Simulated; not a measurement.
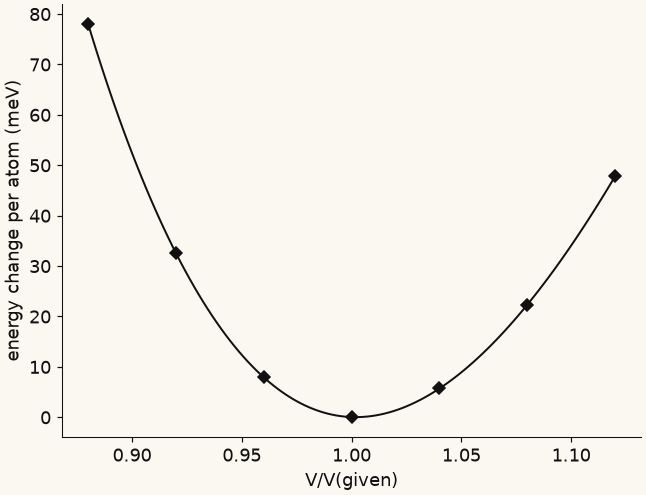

The picture above shows the energy change per atom against V/V(given).

Computed with an electronic-structure code: plane-wave DFT, scalar-relativistic PAW made under PBE with cores redone for the functional, no dispersion; the given relaxed cell is scaled uniformly, energy at zero smearing counts from the unscaled cell, pressure at the given Fermi-Dirac smearing is positive in compression. Level: PBEsol, no spin polarisation.

> For which of these solids was it computed?
A. Fe, P6_3/mmc (No. 194), 9.8 Å³/atom
B. Hg, P6/mmm (No. 191), 24.1 Å³/atom
C. Ge, P6_3/mmc (No. 194), 18.4 Å³/atom

C, Ge: energy change per atom from 0.00 meV to 77.99 meV, V0 18.39 Å³/atom, B0 73 GPa. The others give: Hg, energy change per atom from 0.00 meV to 56.39 meV, V0 24.13 Å³/atom, B0 35.5 GPa; Fe, energy change per atom from 0 meV to 177 meV, V0 9.81 Å³/atom, B0 324 GPa.

For Fe, limits of the calculation: held non-magnetic: a magnetic state may lie lower.

Run times: 21 timed runs behind this (PBEsol equation of state; inputs of 2 to 3 atoms) took 1.4 to 4.8 s of wall time each (median 2.4 s), on 2 threads of Arm Neoverse V2 (where recorded). Some hosts were shared, so the times are rough. The program was a development build.
